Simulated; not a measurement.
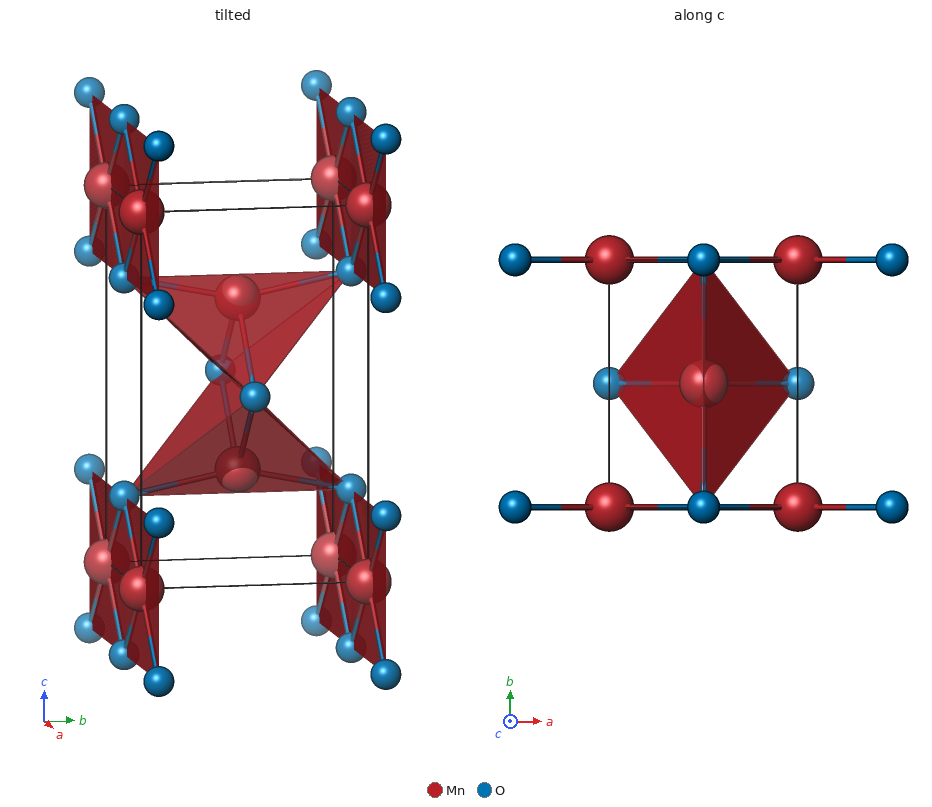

An orthographic polyhedral view of the structure, slightly off an axis and along the c axis. The wireframe shows the conventional unit cell. Some atoms of the next cells are drawn as well. Cell: a = 2.87 Å, b = 3.77 Å, c = 6.21 Å, α = 90.00°, β = 90.00°, γ = 90.00°.

The structure was taken from a structure type filled with these elements by a generator (whether the compound takes this form wasn't checked). Earlier steps of the study may have refined or changed the cell and positions. The program was used for an electronic-structure calculation on it.

### Describe the crystal.

Its composition is MnO. The lattice is primitive orthorhombic and the space group Pmmm (No. 47). The cell has 6 atoms, namely 3 Mn, 3 O. The coordination shell of Mn holds four O at about 1.9 to 2.0 Å. The O atoms are each bonded to four Mn at about 1.9 to 2.0 Å. Some metal-metal contacts may not be counted. The bonds build a three-dimensional framework.

Theory: DFT PBE, scalar-relativistic, plane waves, PAW. Numerical settings: a cutoff energy of 420 eV, Brillouin-zone sampling on a 14×10×6 mesh, Gaussian smearing of 0.1 eV, collinear spins.

### Which atoms carry magnetic moments in this run, and how do they order?

The state reached is ferromagnetic. Sizes: Mn 2.4 to 2.9 μB; net moment 9.5 μB in the run's cell of 6 atoms.

### How large a gap does the method give, if there is one?

No gap: in this calculation bands cross the Fermi level.

### Give the Bader charge of each element.

Mn +1.06 to +1.19 e; O -1.15 e.

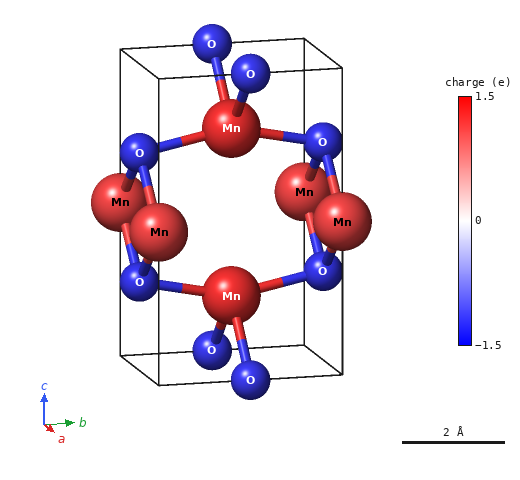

The atoms coloured by those charges. The run's cell of 6 atoms is drawn, so axes and origin can differ from the first picture.

### Do the forces and the stress vanish for this geometry?

Yes. All forces vanish to within 0.01 eV/Å. The pressure is 0.0 GPa, close to zero.

The run behind this (6 atoms in its input, 2 SCF iterations) took 3.3 min of wall time on one thread of Arm Neoverse V1, with a peak memory of 0.99 GiB. The command was `dft run input.yaml --threads 1 --pin off --max-ram 2560MiB --backend cpu --events-out ev --progress --plain --runs-dir out`. The host was shared, and the program was a development build.
